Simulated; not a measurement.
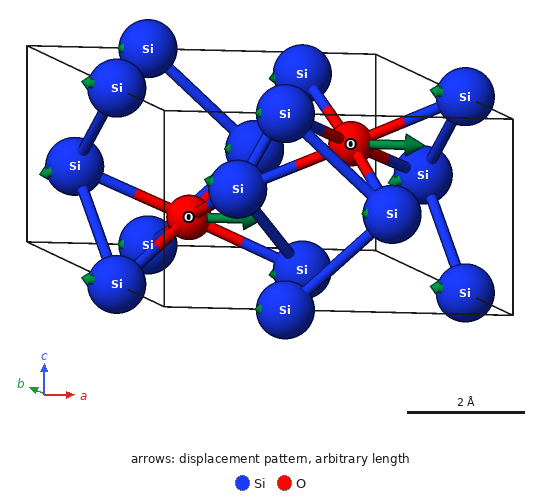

The lowest optical mode of a crystal of Si$_{3}$O (a generated structure), space group P6₃22 (No. 182), at the zone centre. Displacements are drawn as green arrows; their common scale and sign are arbitrary. The picture is a ball-and-stick view of the cell of the calculation, seen slightly off an axis.

The calculation used DFT PBEsol, scalar-relativistic, plane waves, PAW. (plane-wave cutoff 420 eV; k-point mesh 6 × 6 × 12; occupations fermi dirac; smearing width 0.15 eV; no spin polarisation)

The frequencies depend somewhat on the k-mesh and the smearing.

Q: Is this crystal at a minimum with respect to the drawn distortion?

A: No. This is the E₁ mode (doubly degenerate; one member of the set is drawn) at 394i cm⁻¹, the lowest optical level, infrared- and Raman-active by symmetry. It stretches the shortest O–Si bonds (2.15 Å); the kinetic energy is shared as O 82 %, Si 18 %. In this calculation the crystal has no gap, so free carriers would screen its infrared response. The frequency is imaginary, so the structure is unstable against this distortion. Freezing in the drawn pattern lowers the space group from P6₃22 to C2 (No. 5). In all, 5 levels are unstable: E₁ 394i cm⁻¹, A₂ 293i cm⁻¹, E₂ 170i cm⁻¹, B₁ 111i cm⁻¹, E₂ 77i cm⁻¹.

The PBEsol phonon run behind this took 30 min (wall time) on 4 threads of AMD EPYC (Zen 3), with a peak memory of 2.8 GiB. Command: `dft run input.yaml --threads 4 --pin off --max-ram 12288MiB --backend cpu --events-out ev --progress --plain --runs-dir out`. The host was shared, so the time is rough. The program was a development build.
